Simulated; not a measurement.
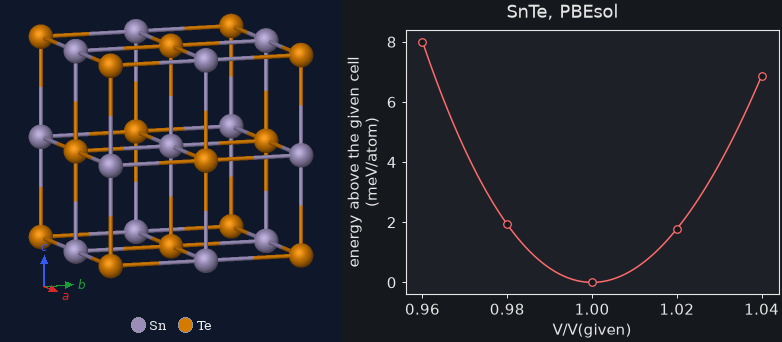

The picture above shows the energy above the given cell against V/V(given) for SnTe, space group Fm-3m (No. 225) (cell built by us, not taken from a database). The conventional cell is drawn beside the plot.

Structure:
```xyz
2
Lattice="0.0000 3.1441 3.1441 3.1441 0.0000 3.1441 3.1441 3.1441 0.0000" Properties=species:S:1:pos:R:3 pbc="T T T"
Sn    3.1441    3.1441    3.1441
Te    0.0000    0.0000    0.0000
```

Computed with an electronic-structure code: plane-wave density functional theory, PAW datasets, Gaussian smearing 0.05 eV: equation of state, the given cell scaled in volume with shape and atoms relaxed at each volume (as far as symmetry leaves them free); third-order Birch-Murnaghan fit. Level: PBEsol, no spin polarisation.

```csv
setting,value
PAW set,soft_2
wave cutoff,420 eV
k mesh,8×8×8
symmetry use,detected
```

V(given) is 31.08 Å³/atom.

This calculation gives: equilibrium volume 31.08 Å³/atom and bulk modulus 47.7 GPa.

Now Sn is replaced by Sr on all its sites, which gives SrTe in the same structure. Predict the effect.

The equilibrium volume rises from 31.08 to 36.05 Å³/atom (+16 %) and the bulk modulus falls from 47.7 to 35.7 GPa (−25 %).

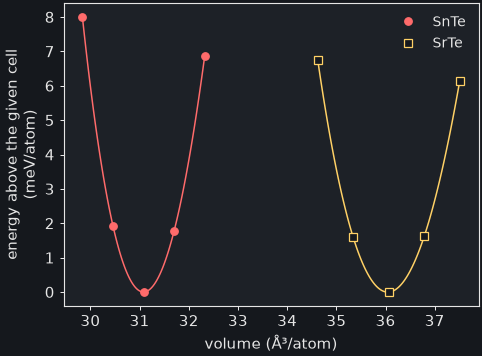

The two results together.

V0 and the bulk modulus come from third-order Birch–Murnaghan fits.

Run times: 10 of the runs behind this (PBEsol single point; inputs of 2 atoms) took 1.2 to 5.2 s of wall time each (median 1.3 s), on 4 threads (processor not recorded). The program was a development build.
